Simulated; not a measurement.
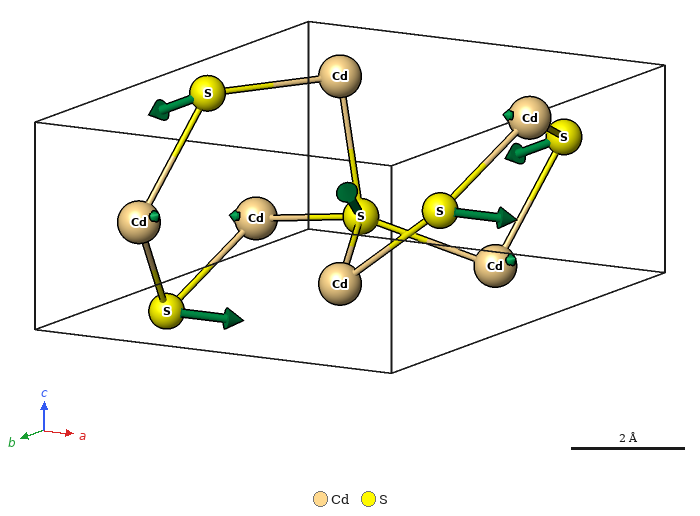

One vibrational mode of solid CdS (a generated structure) at the zone centre. The green arrows are the displacements of the atoms (eigenvector over the root of the mass), of arbitrary overall length and sign. A ball-and-stick model of the cell of the calculation, seen from a free direction.

All numbers below come from an electronic-structure code, DFT PBE, scalar-relativistic, plane waves, PAW. (plane-wave cutoff 420 eV; k-point mesh 6 × 6 × 8; occupations fixed; no spin polarisation)

Frequencies are those without the non-analytic (LO–TO) term.

What mode is this, and where does it lie in the spectrum?

Answer. This is the A₁ mode at 238 cm⁻¹, optical level 8 of 10, counted from below, Raman-active by symmetry. Atoms of one kind move against one another, with no net shift of any sublattice; the kinetic energy is shared as S 91 %, Cd 9 %.

Run time: the PBE phonon run behind this needed 15 min of wall time on 4 threads of Arm Neoverse N1, with a peak memory of 3.8 GiB. The host was shared, so the time is rough. The program was a development build.
